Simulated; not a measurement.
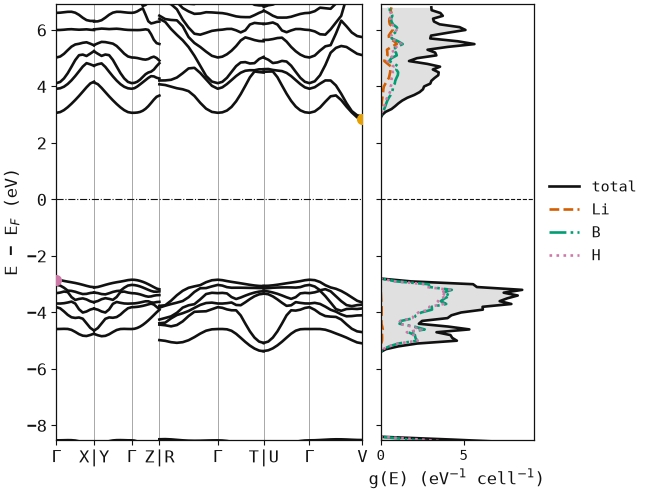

Band structure and density of states of LiBH₄, space group P1, 12 atoms in the cell. Method: DFT LDA, scalar-relativistic, plane waves, PAW, no spin polarisation, 6×6×4 k mesh, 420 eV cutoff, Gaussian smearing of 0.02 eV. Energies are counted from the Fermi level. The partial curves are projected on Löwdin-orthogonalised atomic shells; they sum to less than the total at higher energies, where shells without a projector contribute.

An insulator. The gap along this path is 5.68 eV and indirect, from the valence-band top at Γ to the conduction-band bottom at V; the smallest direct gap is 5.91 eV, at Γ. The top valence level at Γ is a single band, not degenerate (spin aside). The next level lies only 0.18 eV lower. The top valence band spans 0.9 eV and the lowest conduction band 1.7 eV. The direct gaps are 5.91 eV at Γ and 6.49 eV at V.

The structure is an invented one, so it need not be a known or stable phase.

The LDA single point behind this (12 atoms in its input) took 36 s of wall time on 4 threads of Arm Neoverse V1, with a peak memory of 0.8 GiB. Command: `dft run input.yaml --threads 4 --pin off --max-ram 8192MiB --backend cpu --events-out ev --progress --plain --runs-dir out`. The host was shared, and the program was a development build.
